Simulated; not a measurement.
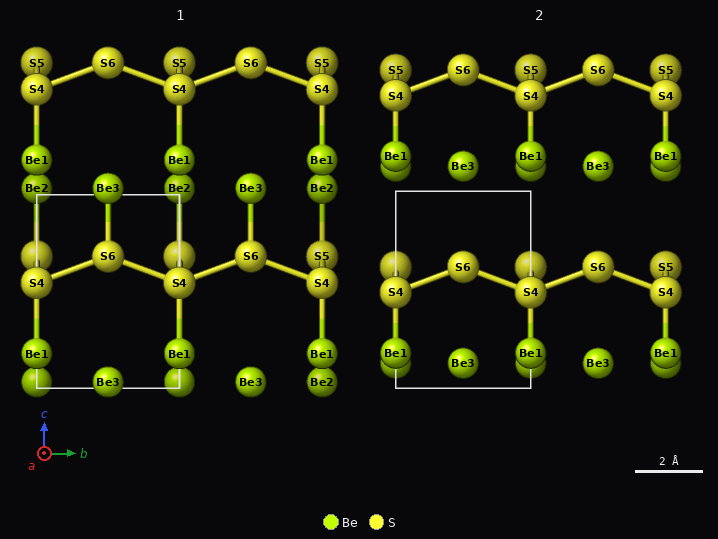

Two geometries of crystalline BeS (a generated structure, set up in P4mm) (coarse preliminary run), drawn at one scale. One is the start of a relaxation, the other its converged end. A ball-and-stick model of the cell of the calculation, repeated 1 × 2 × 2 with one cell outlined, seen along the a axis.

Theory: DFT PBE, scalar-relativistic, plane waves, PAW. Set-up: plane-wave cutoff 420 eV; k-point mesh 4 × 4 × 4; occupations gaussian; smearing width 0.1 eV; no spin polarisation; cell and atoms relaxed; force threshold 0.04 eV/Å; at most 70 steps.

> Which one is relaxed?

Structure 1 is the relaxed one. The energy falls by 1.850 eV per cell of the calculation in 8 accepted moves (10 points after the start). The largest force component goes from 2.5 to 0.0066 eV/Å. The pressure goes from 8.45 to 0.01 GPa. The line search rejected the trial step at point 4 of the run, counted from 0. At 1 point the geometry stayed and the basis and grid were re-selected for the new cell (energy shift of 1.9 meV per cell of the calculation at most each time). The largest moves relative to the cell, 0.55 Å, are those of Be2 and Be3. Be2 goes along −c. Largest moves by element: Be 0.55 Å, S 0.38 Å. The drawn cell changes as follows: a = b 4.033 → 4.264 Å (+5.7 %), c 5.883 → 5.783 Å (−1.7 %); the volume changes by +9.9 %. Near-neighbour distances that change, for instance: Be2–S5 3.007 → 2.031 Å, Be1–S4 1.811 → 2.107 Å, S4–S5 2.155 → 2.275 Å. New near contacts form: Be2–S5 (3.01 → 2.03 Å), Be3–S6 (3.01 → 2.03 Å). The space group stays P4mm (No. 99). Cost: 30 s on 1 thread of Intel(R) Xeon(R) Platinum 8488C (Sapphire Rapids) (shared host), peak memory 0.38 GiB.

Limits of the set-up: the k-point mesh may be coarse for a cell with partly filled bands.
